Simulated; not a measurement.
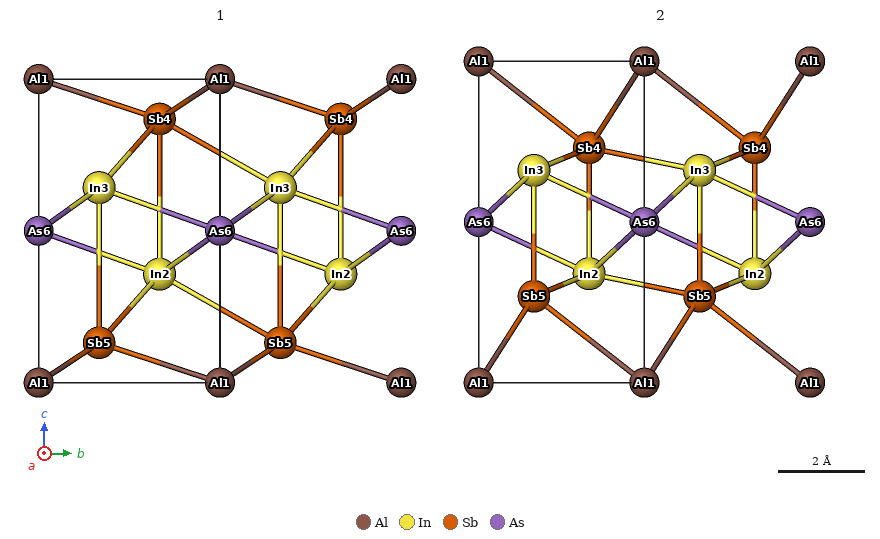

Two geometries of crystalline AlIn₂Sb₂As (a generated structure, set up in P-3m1) (coarse preliminary run), drawn at one scale. One is the start of a relaxation, the other its converged end. The picture is a ball-and-stick view of the cell of the calculation, repeated 1 × 2 × 1 with one cell outlined, seen along the a axis.

Level of theory: DFT PBE, scalar-relativistic, plane waves, PAW. Set-up: plane-wave cutoff 420 eV; k-point mesh 6 × 6 × 2; occupations gaussian; smearing width 0.1 eV; no spin polarisation; cell and atoms relaxed; force threshold 0.04 eV/Å; at most 70 steps.

Which one is relaxed?

Answer. Structure 1 is the relaxed one. The largest moves relative to the cell, 0.98 Å, are those of Sb4 and Sb5. Sb4 goes along +c. By element the largest moves are Sb 0.98 Å, In 0.13 Å. As and Al stay in place. The volume changes by +13.1 %, with a = b 4.492 → 4.915 Å (+9.4 %), c 7.542 → 7.128 Å (−5.5 %). Near-neighbour distances that change, for instance: In2–Sb4 4.588 → 3.485 Å, In2–Sb4 (another image) 2.955 → 3.643 Å, In2–Sb5 2.648 → 3.263 Å, Al1–Sb4 3.292 → 2.988 Å. Bond angles that change, for instance: Sb5–In2–Sb5 116.1° → 97.7°, In3–Sb4–In3 116.1° → 97.7°, Sb5–In2–As6 69.0° → 75.9°. The space group stays P-3m1 (No. 164). The energy falls by 3.814 eV per cell of the calculation in 9 accepted moves (10 points after the start). The largest force component goes from 3 to 0.022 eV/Å. Pressure: 23.18 GPa at the start and −0.01 GPa at the end. At 1 point the geometry stayed and the basis and grid were re-selected for the new cell (energy shift of 8.1 meV per cell of the calculation at most each time).

Limits of the set-up: the k-point mesh may be coarse for a cell with partly filled bands.

Timing: the PBE cell relaxation behind this (6 atoms in its input) took 60 s (wall time) on one thread of Arm Neoverse V2, with a peak memory of 0.46 GiB. Launch command: `dft run input.yaml --threads 1 --pin off --max-ram 2560MiB --backend cpu --events-out ev --progress --plain --runs-dir out`. The host was shared with other jobs. The program was a development build.
